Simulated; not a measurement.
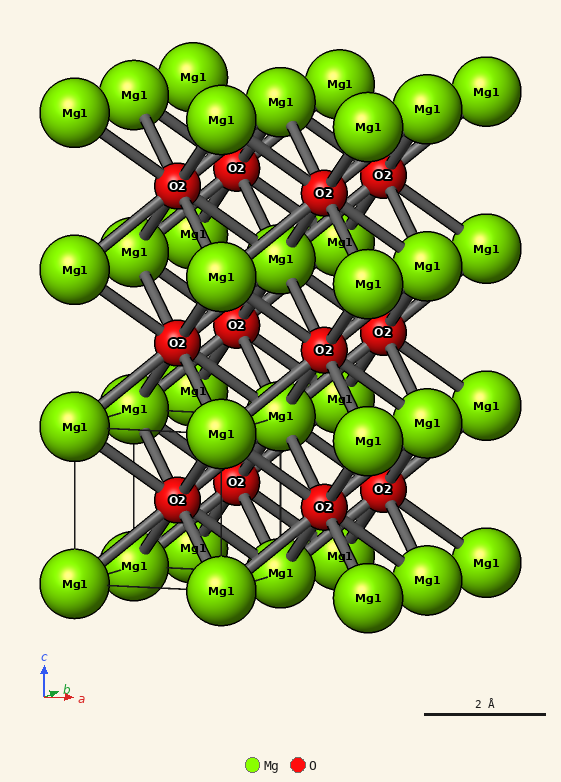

The structure (ball-and-stick view of the cell of the calculation, repeated 2 × 2 × 3, seen slightly off an axis; atoms are numbered from 1 in the order of the input). An atom can appear more than once, as a periodic image. Near neighbours in the periodic cell (some may lie outside the picture): Mg has 8 O at 2.27 Å; O has 8 Mg at 2.27 Å.

Run report: MgO, GW calculation

The run: GW calculation of MgO (Pm-3m, 2 atoms in the cell). Method and program: G0W0 on HSE06, plane waves, PAW, no spin polarisation (unnamed code).

The structure was built on a prototype by a generator. The geometry comes from this level: r2SCAN. It belongs to a series of runs on one base structure; here: starting point. Figures and captions count atoms from 1; the log counts them from 0 in places.

The program's output:
```
Engine: dft, x86_64-unknown-linux-gnu
Pseudopotentials: kind: paw
Pseudopotential: Mg, paw, valence charge 10, recommended cutoff 420 eV (normal), Mg.paw
Pseudopotential: O, paw, valence charge 6, recommended cutoff 420 eV (normal), O.paw
Functional definition: HSE06
  parameter a = 0.25
  parameter omega = 0.11/bohr
  exchange = pbe_x - a*pbe_x_sr(omega) + a*exact_x_sr(omega)
  correlation = pbe_c
davidson cushion auto → on  (no smearing: the cushion is to keep the highest requested band from converging to the state above it; pin scf.eigensolver.cushion to override)
Crystal: 2 atoms, lattice volume = 18.054 Å³
Basis set: ecut = 420 eV, 365 PW (Γ)
Bands: 12, of which v1, the nominal top of the filled ones, is band 8 counted from 1 (7 counted from 0)
Symmetry: 48 space group operations
Space group: Pm-3m (ITA 221), of the structure as read, at distance tolerance 2.6e-5 Å
k-points: 20 of 216
Non-local potential: Mg, projectors of the file, l = 0: 3, l = 1: 2, l = 2: 1
Non-local potential: O, projectors of the file, l = 0: 2, l = 1: 2, l = 2: 1
PAW form: soft (Blöchl's): semilocal exchange-correlation on the pseudo side does not see the compensation charge
PAW frozen core: Mg, regenerated for the run's functional, and the local potential with it (the file was generated under x = pbe(κ = 0.804, μ = 0.2195149727645171), c = pbe(β = 0.06672455060314922))
PAW frozen core: O, regenerated for the run's functional, and the local potential with it (the file was generated under x = pbe(κ = 0.804, μ = 0.2195149727645171), c = pbe(β = 0.06672455060314922))
PAW one-centre angular grid: Mg, 110 points (default); XC on 96 Gauss nodes
PAW one-centre angular grid: O, 110 points (default); XC on 96 Gauss nodes
Initial density: superposition of atomic densities (neutral atoms: chi_scale 0, normalization atom), corrected by the library's trained network
Initial wavefunctions: pseudopotential atomic-orbital guess
Functional: x = pbe(κ = 0.804, μ = 0.2195149727645171), c = pbe(β = 0.06672455060314922), warm-up for x = pbe(κ = 0.804, μ = 0.2195149727645171) + 0.25 (exact − pbe) at short range (hse, ω = 0.20786987370883472 Å⁻¹), c = pbe(β = 0.06672455060314922); HSE06 as pw.x's `hse` composes it (authors' and Libxc's form: `xc: wpbeh`)
SCF iter   1: F=—  HF=-2492.618983 eV  |F-HF|=—  |Δ(HF+E_count)|=         —  Δρ=2.02e-3  dr2=5.42e-4  ethr=1.77e-3  ⟨swp⟩=2.0  Hψ=1694  notcnv=0
preconditioner: auto → none  [insulator: Δε(μ)=2.633 eV  Ē_g=17.781 eV  n_scr=6 (ndim 8)  ℏωp=24.7 eV  f_vac=0.000]
SCF iter   2: F=-2492.619133 eV  HF=-2492.619096 eV  |F-HF|=3.67e-5  |Δ(HF+E_count)|=   1.14e-4  Δρ=1.04e-3  dr2=8.12e-5  ethr=3.39e-6  ⟨swp⟩=3.1  Hψ=673  notcnv=0
SCF 1 stopped early in 2 iterations: F = -2492.619133 eV  dr2 = 8.12e-5
  greatest PAW one-centre occupation: 1.000 electrons in one spin orbital (limit 2), on the Mg atom at site 0 (counted from 0), in its partial waves of l = 0
Initial density: handed on by an earlier stage of this run
Initial wavefunctions: those handed on with the density
Functional: x = pbe(κ = 0.804, μ = 0.2195149727645171) + 0.25 (exact − pbe) at short range (hse, ω = 0.20786987370883472 Å⁻¹), c = pbe(β = 0.06672455060314922); HSE06 as pw.x's `hse` composes it (authors' and Libxc's form: `xc: wpbeh`)
Exchange kernel: α = 0.2500, screened, ω = 0.2079 Å⁻¹, Wigner–Seitz truncation, v(0) = 1033.2516 eV·Å³, q-mesh 6×6×6, nearest image of the exchange supercell L = 15.74 Å, pair-density grid 15×15×15, without the augmentation charges, whose exchange is taken in its separable form by FFT convolution over the k-point mesh (sized by the pseudopotential files, 18×18×18 at the most), smooth part of the exact exchange by density-matrix convolution in up to 907.0 MiB of GPU memory as planned if the GPU has room (build and FFT work areas not counted)
Frozen-core exchange: fock
SCF iter   1: F=—  HF=-2492.743832 eV  |F-HF|=—  |Δ(HF+E_count)|=         —  Δρ=8.07e-3  dr2=9.17e-3  ethr=5.07e-6  ⟨swp⟩=5.0  Hψ=1042  notcnv=0
preconditioner: auto → none  [insulator: Δε(μ)=4.203 eV  Ē_g=20.292 eV  n_scr=6 (ndim 8)  ℏωp=24.7 eV  f_vac=0.000]
SCF iter   2: F=—  HF=-2492.740422 eV  |F-HF|=—  |Δ(HF+E_count)|=   3.41e-3  Δρ=4.57e-3  dr2=1.66e-3  ethr=5.07e-6  ⟨swp⟩=3.1  Hψ=789  notcnv=0
SCF iter   3: F=—  HF=-2492.743853 eV  |F-HF|=—  |Δ(HF+E_count)|=   3.43e-3  Δρ=1.87e-3  dr2=6.93e-4  ethr=5.07e-6  ⟨swp⟩=2.7  Hψ=583  notcnv=0
iter 4 solved again at ethr=2.38e-8 eV; its pass at ethr=4.20e-6 eV (dr2=3.81e-6 eV) is discarded
SCF iter   4: F=—  HF=-2492.743614 eV  |F-HF|=—  |Δ(HF+E_count)|=   2.39e-4  Δρ=1.60e-4  dr2=1.19e-5  ethr=2.38e-8  ⟨swp⟩=3.4  Hψ=1277  notcnv=0
SCF iter   5: F=—  HF=-2492.743655 eV  |F-HF|=—  |Δ(HF+E_count)|=   4.09e-5  Δρ=2.38e-4  dr2=9.97e-6  ethr=2.36e-8  ⟨swp⟩=3.0  Hψ=694  notcnv=0
SCF iter   6: F=-2492.743652 eV  HF=-2492.743653 eV  |F-HF|=7.21e-7  |Δ(HF+E_count)|=   2.62e-6  Δρ=7.28e-5  dr2=1.45e-6  ethr=2.36e-8  ⟨swp⟩=3.0  Hψ=712  notcnv=0
SCF 2 stopped early in 6 iterations: F = -2492.743652 eV  dr2 = 1.45e-6
hybrid outer 1: dexx = +4.084e-3 eV, tail = 3.50e-5 eV
Exchange kernel: α = 0.2500, screened, ω = 0.2079 Å⁻¹, Wigner–Seitz truncation, v(0) = 1033.2516 eV·Å³, q-mesh 6×6×6, nearest image of the exchange supercell L = 15.74 Å, pair-density grid 15×15×15, without the augmentation charges, whose exchange is taken in its separable form by FFT convolution over the k-point mesh (sized by the pseudopotential files, 18×18×18 at the most), smooth part of the exact exchange by density-matrix convolution in up to 907.0 MiB of GPU memory as planned if the GPU has room (build and FFT work areas not counted)
Frozen-core exchange: fock
SCF iter   1: F=—  HF=-2492.743637 eV  |F-HF|=—  |Δ(HF+E_count)|=         —  Δρ=4.17e-5  dr2=2.46e-7  ethr=1.09e-6  ⟨swp⟩=2.0  Hψ=560  notcnv=0
preconditioner: auto → none  [insulator: Δε(μ)=4.196 eV  Ē_g=20.247 eV  n_scr=6 (ndim 8)  ℏωp=24.7 eV  f_vac=0.000]
iter 2 solved again at ethr=7.82e-11 eV; its pass at ethr=1.36e-9 eV (dr2=1.25e-8 eV) is discarded
SCF iter   2: F=-2492.743637 eV  HF=-2492.743637 eV  |F-HF|=1.80e-8  |Δ(HF+E_count)|=   4.75e-8  Δρ=1.41e-5  dr2=3.27e-8  ethr=7.82e-11  ⟨swp⟩=2.0  Hψ=1414  notcnv=0
SCF 3 converged in 2 iterations: F = -2492.743637 eV  dr2 = 3.27e-8
```

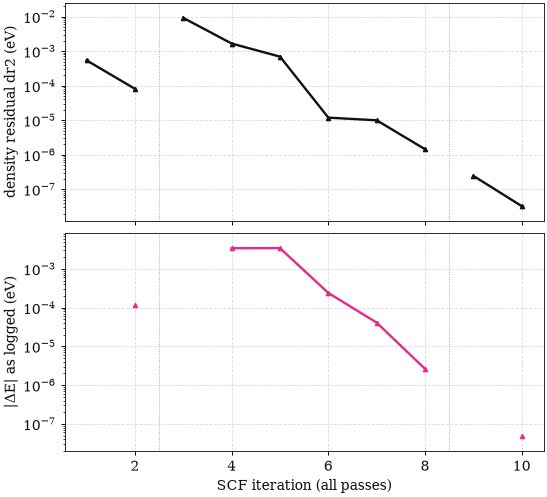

Convergence of the self-consistent field: density residual dr2 and size of the energy change against the SCF iteration. The run starts with a semilocal functional; after that each stretch between dotted lines is one SCF of the hybrid functional between two exact rebuilds of the exchange operator by the outer loop. Early passes are stopped at a loose threshold. The passes take 2, 6 and 2 iterations.

```
hybrid outer 2: dexx = +1.537e-7 eV, tail = 8.51e-8 eV, Δε = 1.78e-3 eV (about 1.70e-4 eV left of the loop's levels)
NSCF: frozen V_eff on 20 k-points
Exchange-term sweep: 0 of 20 (spin, k) points
Exchange-term sweep: 1 of 20 (spin, k) points
Exchange-term sweep: 2 of 20 (spin, k) points
Exchange-term sweep: 3 of 20 (spin, k) points
Exchange-term sweep: 4 of 20 (spin, k) points
Exchange-term sweep: 5 of 20 (spin, k) points
Exchange-term sweep: 6 of 20 (spin, k) points
Exchange-term sweep: 7 of 20 (spin, k) points
Exchange-term sweep: 8 of 20 (spin, k) points
Exchange-term sweep: 9 of 20 (spin, k) points
Exchange-term sweep: 10 of 20 (spin, k) points
Exchange-term sweep: 11 of 20 (spin, k) points
Exchange-term sweep: 12 of 20 (spin, k) points
Exchange-term sweep: 13 of 20 (spin, k) points
Exchange-term sweep: 14 of 20 (spin, k) points
Exchange-term sweep: 15 of 20 (spin, k) points
Exchange-term sweep: 16 of 20 (spin, k) points
Exchange-term sweep: 17 of 20 (spin, k) points
Exchange-term sweep: 18 of 20 (spin, k) points
Exchange-term sweep: 19 of 20 (spin, k) points
Exchange-term sweep: 20 of 20 (spin, k) points
G₀W₀ screening: q 1/20
G₀W₀ screening: q 1/20 (q-point 6)
G₀W₀ screening: q 3/20 (q-point 12)
G₀W₀ screening: q 3/20 (q-point 14)
G₀W₀ screening: q 5/20 (q-point 15)
G₀W₀ screening: q 5/20
G₀W₀ screening: q 7/20
G₀W₀ screening: q 7/20 (q-point 8)
G₀W₀ screening: q 9/20
G₀W₀ screening: q 9/20 (q-point 13)
G₀W₀ screening: q 11/20 (q-point 18)
G₀W₀ screening: q 11/20
G₀W₀ screening: q 13/20 (q-point 17)
G₀W₀ screening: q 13/20 (q-point 2)
G₀W₀ screening: q 15/20 (q-point 3)
G₀W₀ screening: q 15/20 (q-point 16)
G₀W₀ screening: q 17/20 (q-point 19)
G₀W₀ screening: q 17/20 (q-point 4)
G₀W₀ screening: q 19/20 (q-point 10)
G₀W₀ screening: q 19/20 (q-point 20)
G₀W₀ self-energy: k 1/10
G₀W₀ self-energy: k 2/10
G₀W₀ self-energy: k 3/10
G₀W₀ self-energy: k 4/10
G₀W₀ self-energy: k 5/10
G₀W₀ self-energy: k 6/10
G₀W₀ self-energy: k 7/10
G₀W₀ self-energy: k 8/10
G₀W₀ self-energy: k 9/10
G₀W₀ self-energy: k 10/10
hybrid SCF converged: 2 outer / 8 inner (+2 warm-up), last move |dexx| = 1.54e-7 eV, tail = 8.51e-8 eV
Stability not checked: this state was not tested for a lower state beside it, because the functional holds exact exchange (a hybrid, or Hartree-Fock), whose exchange loop this test does not read (fock_operator; see scf.lower_state_search)
Free energy (F): -2492.743637 eV
Frozen-core exchange: fock
Harris-Foulkes:  -2492.743637 eV  (|F-HF|=1.80e-8)
Internal energy: -2492.743637 eV  (E = F + TS)
E sigma→0 (E₀):  -2492.743637 eV
Fermi energy:    9.127564 eV
--- Per-component energies (eV) ---
  E_band       = -333.562483
  E_kinetic    = 256.372371
  E_local      = -1538.266380  (includes V_loc(G=0)·N_el)
  E_nonlocal   = 141.090764
  E_hartree    = 526.660102
  E_xc         = -84.820812
  E_vxc        = -107.704088  (∫ρ·V_xc dr)
  E_exx        = -71.237325  (= α·E_x^exact, valence–valence)
  E_paw        = -399.339146  (= ΣΔE_a)
  E_vpaw       = 4.093834  (= ΣTr[D̂ρ^β])
  E_aug_tail   = 0.002428  (compensation charges beyond the density's cutoff)
  E_ewald      = -1323.144097
  E_core_change = -0.061541  (= ΣΔE_core)
  E_smearing   = -0.000000  (= −TS)
  E_closure    = -0.000000  (closes the sum)
  Σ components = -2492.743637   (vs F -2492.743637, Δ=4.55e-13)
--- Band table (eV; the first three rows and the last of 20) ---
  k-point 0: bands = ["-70.1643", "-35.0011", "-35.0011", "-35.0011", "-11.1278", "8.0299", "8.0299", "8.0299", "13.3237", "21.3260"]
  k-point 1: bands = ["-70.1609", "-35.0354", "-34.9979", "-34.9979", "-10.8380", "6.0557", "8.1461", "8.1461", "14.6951", "21.9071"]
  k-point 2: bands = ["-70.1541", "-35.1037", "-34.9915", "-34.9915", "-10.1800", "3.3016", "8.3892", "8.3892", "16.6990", "21.7232"]
  k-point 19: bands = ["-70.1248", "-35.0947", "-35.0947", "-35.0947", "-7.9941", "5.1633", "5.1633", "5.1633", "18.3774", "18.3774"]
  guard bands above this table: 2 of the run's 12 bands. The solve was not asked for them (output.publish_guard_bands: true or output.eigenvalues: true publishes all)
--- G₀W₀: contour deformation, 6 samples at zero and on the imaginary axis and 2 off it, 216 q-points, 99 empty bands' worth ---
  eigenvalues of the whole cell's RPA ε∞ on this k-mesh (on a slab, of 1 + 4πα/V) = 3.0142, 3.0142, 3.0142; static W/v taken at q = 0 is 0.331764
  bands read: the sum over 107 bands ends inside a degenerate multiplet in 3 slots, whose members it reads at an even weight; the widest, k=0: bands 107 to 109 (counted from 1) at 1/3 each
  gw.qp_kpoints: band_edges: 10 of 20 stored k-points solved, in 1 pass; an edge of the gap read off the rows below is read off those points alone
    valence top: of the k-points left out ik 5 came nearest to being solved in a further pass, in band 8 (counted from 1, as in the quasiparticle table): it holds the edge there only if its correction is more favourable than any solved in that band by at least 0.601 eV; those differ by 0.219 eV
    conduction bottom: of the k-points left out ik 1 came nearest to being solved in a further pass, in band 9 (counted from 1, as in the quasiparticle table): it holds the edge there only if its correction is more favourable than any solved in that band by at least 1.218 eV; those differ by 0.334 eV
    ik  band        ε_KS         Σx   Σc(E_QP)       V_xc       Z   E_QP_lin       E_QP  E_QP is
     0     7      8.0299   -25.8285     3.7210   -21.6238  0.8033     7.5445     7.5463  root
     0     8      8.0299   -25.8285     3.7210   -21.6238  0.8033     7.5445     7.5463  root
     0     9     13.3237   -10.4112    -3.5600   -14.7448  0.8575    14.1001    14.0973  root
     0    10     21.3260    -3.8258    -4.4783    -8.8407  0.8589    21.8646    21.8626  root
     3     7      8.5180   -26.1187     3.6957   -21.9676  0.8039     8.0610     8.0625  root
     3     8      8.5180   -26.1187     3.6957   -21.9676  0.8039     8.0610     8.0625  root
     3     9     17.9968    -8.4114    -4.1978   -13.4003  0.8523    18.7919    18.7879  root
     3    10     20.7916   -11.1450    -4.8479   -17.0277  0.8112    21.8369    21.8264  root
     6     7      7.1474   -25.0778     3.7942   -20.7396  0.8005     6.6008     6.6033  root
     6     8      8.6621   -26.2394     3.6830   -22.1127  0.8041     8.2169     8.2184  root
     6     9     19.2153    -8.8209    -4.3372   -13.9958  0.8434    20.0581    20.0531  root
     6    10     19.7990    -9.4288    -4.5565   -14.9060  0.8302    20.7266    20.7198  root
     7     7      4.7955   -23.8877     4.1271   -19.1177  0.7864     4.1482     4.1527  root
     7     8      8.8148   -26.3771     3.6684   -22.2779  0.8044     8.3827     8.3840  root
     7     9     17.9532    -8.4720    -4.1946   -13.4886  0.8472    18.7796    18.7753  root
     7    10     20.6865    -7.0018    -4.6070   -12.3477  0.8415    21.4298    21.4253  root
     8     7      4.9732   -24.0819     4.1053   -19.3439  0.7878     4.3362     4.3405  root
     8     8      8.9665   -26.5113     3.6570   -22.4367  0.8046     8.5476     8.5489  root
     8     9     17.1163    -6.6756    -4.1613   -11.5378  0.8597    17.8201    17.8172  root
     8    10     21.4776    -8.5085    -4.7327   -14.0848  0.8283    22.3276    22.3211  root
     9     7      4.0271   -23.7211     4.2583   -18.8084  0.7812     3.3670     3.3727  root
     9     8      9.1276   -26.6663     3.6445   -22.6187  0.8048     8.7233     8.7244  root
     9     9     15.7591    -5.7734    -4.0724   -10.4664  0.8690    16.3818    16.3797  root
     9    10     23.6173    -8.8995    -5.3432   -15.0961  0.7970    24.4808    24.4706  root
    10     7      6.9080   -24.8361     3.8227   -20.4503  0.7995     6.3420     6.3449  root
    10     8      6.9080   -24.8361     3.8227   -20.4503  0.7995     6.3420     6.3449  root
    10     9     16.8703   -11.8693    -3.8338   -16.6578  0.8373    17.8306    17.8251  root
    10    10     22.4908    -6.0264    -4.7707   -11.4888  0.8349    23.1869    23.1825  root
    12     7      7.1686   -25.0851     3.7586   -20.7864  0.8013     6.6260     6.6285  root
    12     8      7.5208   -25.3801     3.8137   -21.0422  0.8004     6.9942     6.9965  root
    12     9     19.5965    -9.5707    -4.4962   -14.9950  0.8318    20.5313    20.5245  root
    12    10     20.2050    -9.2541    -4.4891   -14.6259  0.8340    21.0941    21.0877  root
    17     7      5.6120   -24.4216     4.0244   -19.7895  0.7921     5.0003     5.0043  root
    17     8      5.8695   -24.5128     4.0477   -19.8635  0.7918     5.2641     5.2679  root
    17     9     18.2774    -7.0918    -4.2545   -12.0993  0.8542    19.0340    19.0303  root
    17    10     19.3150    -5.4803    -4.3960   -10.5427  0.8571    19.9845    19.9815  root
    19     7      5.1633   -24.2326     4.1519   -19.4585  0.7873     4.5369     4.5411  root
    19     8      5.1633   -24.2326     4.1519   -19.4585  0.7873     4.5369     4.5411  root
    19     9     18.3774    -5.8799    -4.2464   -10.8132  0.8609    19.0673    19.0643  root
    19    10     18.3774    -5.8799    -4.2464   -10.8132  0.8609    19.0673    19.0643  root
```

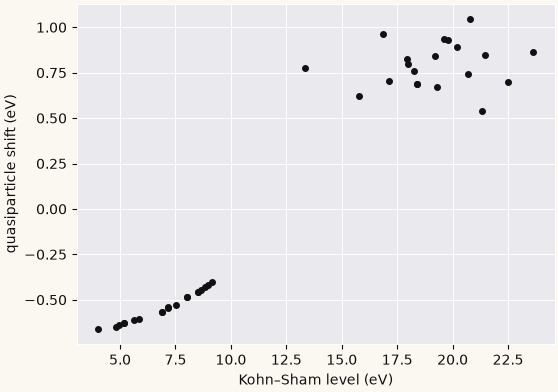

Quasiparticle corrections (linearised) against the Kohn–Sham levels, for the bands and k-points computed. On this mesh the gap goes from 4.20 to 5.37 eV.

This output came from the following input.

Input:
```yaml
crystal:
  lattice:
    - [2.6233491265, 0.0, 0.0]
    - [0.0, 2.6233491265, 0.0]
    - [0.0, 0.0, 2.6233491265]
  atoms:
    - { symbol: Mg, position: [0.0, 0.0, 0.0] }
    - { symbol: O, position: [0.5, 0.5, 0.5] }
kpoints:
  mp_grid: { grid: [6, 6, 6] }
hamiltonian:
  xc: hse06
scf:
  occupations: { method: fixed }
gw:
  n_empty_bands: 99
  ecut_chi: 180
  qp_bands: [v2, c2]
  qp_kpoints: band_edges
  screening: { model: contour_deformation }
```

Results in brief:

| quantity | value |
| --- | --- |
| outcome | converged |
| space group (tolerance 0.01 Å) | Pm-3m (221) |
| electrons treated | 16 |
| free energy | −2492.7436 eV |
| Fermi energy | 9.128 eV |
| gap on the k-point mesh | 4.20 eV |
| quasiparticle gap on the mesh | 5.37 eV |
| hardware | 1 × NVIDIA H100 80GB HBM3, 2 threads of AMD EPYC (Zen 3), 1656 GiB of memory available, shared host |
| wall time | 36 s (CPU time 36 s) |
| peak memory | 1.4 GiB |

Remarks:

The GW levels are not extrapolated in basis or mesh.
